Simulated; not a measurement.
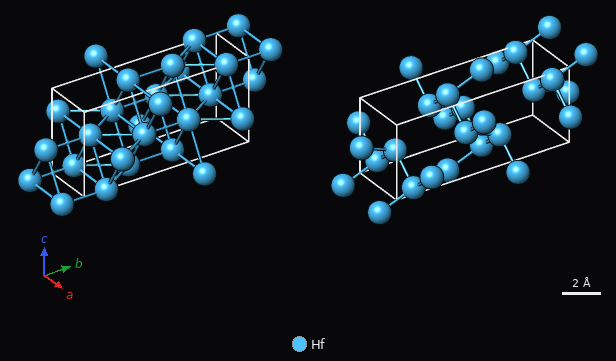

Two geometries of solid Hf (built on the black phosphorus_64 type) (coarse preliminary run), drawn at one scale. One is the start of a relaxation, the other its converged end. The picture is a ball-and-stick view of the conventional cell (2 times the calculation's cell), seen from a free direction. Lengths and directions refer to the drawn axes.

Computed with DFT PBEsol, scalar-relativistic, plane waves, PAW. (plane-wave cutoff 420 eV; k-point mesh 6 × 6 × 4; occupations gaussian; smearing width 0.1 eV; no spin polarisation; cell and atoms relaxed; force threshold 0.04 eV/Å; at most 70 steps)

Question: Which geometry has the lower energy?

Answer: The left one is the relaxed one. Case: black phosphorus type (Cmce, No. 64). The energy falls by 2622 meV per atom in 7 accepted moves (8 points after the start). Largest force component: 5.3 eV/Å at the start, 0.023 eV/Å at the end. Pressure: 19.11 GPa at the start and 0.01 GPa at the end. At 1 point the geometry stayed and the basis and grid were re-selected for the new cell (energy shift of 0.3 meV per atom at most each time). The largest moves relative to the cell, 0.62 Å, are those of Hf atoms. The volume changes by −5.5 %, with a 3.540 → 3.120 Å (−11.9 %), b 11.230 → 10.693 Å (−4.8 %), c 4.685 → 5.277 Å (+12.6 %). Among the contacts that change: Hf–Hf 3.937 → 2.920 Å, Hf–Hf 2.320 → 3.065 Å, Hf–Hf 3.644 → 3.065 Å, Hf–Hf 2.357 → 2.878 Å. New near contacts form: Hf–Hf (3.94 → 2.92 Å). Bond angles that change, for instance: Hf–Hf–Hf 99.5° → 61.2°, Hf–Hf–Hf 103.4° → 90.0°. The space group (tolerance 0.01 Å) goes from Cmce (No. 64) to Fmmm (No. 69).

Cost: the PBEsol cell relaxation behind this (4 atoms in its input) took 1.9 min on one thread (processor not recorded). The program was a development build.
